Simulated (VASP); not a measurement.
## Electronic structure of PbO in real space

```cif
data_structure
_symmetry_space_group_name_H-M 'P 1'
_symmetry_Int_Tables_number 1
_cell_length_a 5.5976
_cell_length_b 5.5976
_cell_length_c 5.5976
_cell_angle_alpha 90.000
_cell_angle_beta 90.000
_cell_angle_gamma 90.000
_cell_volume 175.39
loop_
_atom_site_label
_atom_site_type_symbol
_atom_site_fract_x
_atom_site_fract_y
_atom_site_fract_z
_atom_site_occupancy
Pb1 Pb 0.50000 0.50000 0.00000 1
Pb2 Pb 0.00000 0.50000 0.50000 1
Pb3 Pb 0.00000 0.00000 0.00000 1
Pb4 Pb 0.50000 0.00000 0.50000 1
O1 O 0.25000 0.75000 0.25000 1
O2 O 0.75000 0.75000 0.75000 1
O3 O 0.75000 0.25000 0.25000 1
O4 O 0.25000 0.25000 0.75000 1
```

Space group F-43m; a generated structure, not necessarily the stable one.

All numbers below come from Kohn-Sham DFT of a periodic cell, PBEsol, VASP PAW PBE potentials, recommended (VASP 6.6.1).

In a PAW calculation such maps are meaningful between the atoms, not at the nuclei.

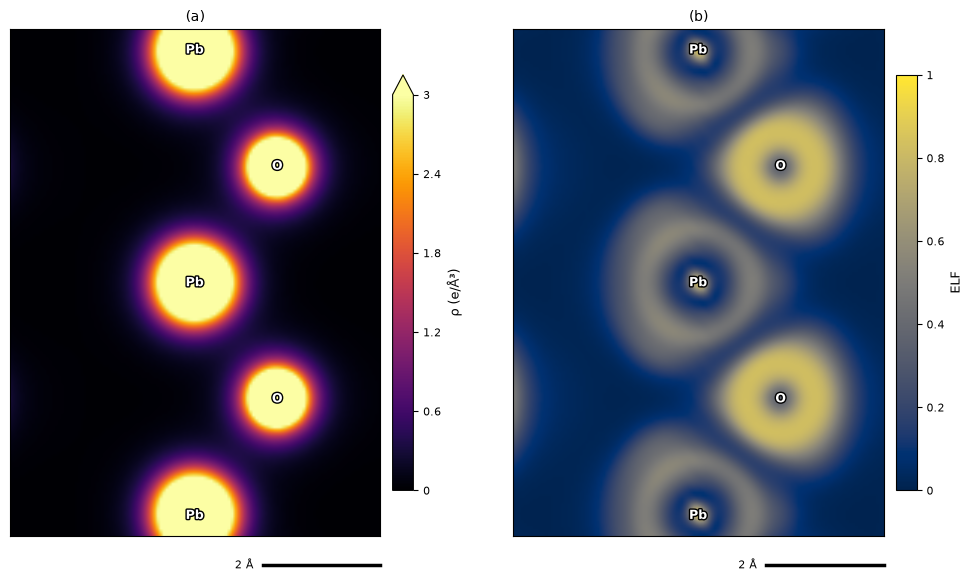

Figure 1. (a) valence charge density (pseudo); (b) electron localisation function on the (011) plane of the conventional cell.

Question: What do the fields say about this system?

Answer: Atoms in the plane: Pb and O. Pb–O (2.42 Å): the density is about 0.38 e/Å³ at the midpoint; the ELF is about 0.20 at the midpoint; no localised pair shows between them. Between the atoms the lowest density in this plane is 0.01 e/Å³.

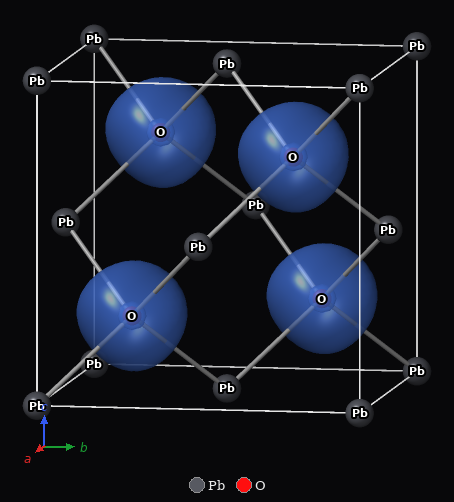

Figure 2. Isosurface of the ELF at 0.6 (blue), seen slightly off an axis. Only the valence region is drawn (cores and ρ < 0.01 e/Å³ removed). Sticks mark near contacts.

Question: Where are the electrons localised?

Answer: The ELF exceeds this value in four regions wrapped around O (the valence shell of each), counted in one cell of 8 atoms. Any copies at cell faces, edges or corners count once.

Question: Metal or insulator at this level of theory?

Answer: It is gapped, with a Kohn–Sham gap of 0.39 eV at the computed k-points (the band edges may lie off the mesh, which would make the gap smaller).

Timing: the PBEsol single point behind this (2 atoms in its input) took 12 s of wall time on one MPI rank of Intel Xeon Platinum 8559C (Emerald Rapids). Command: `mpirun -np 1 vasp_std > vasp.out`. The host was shared with other jobs, which can slow a run.
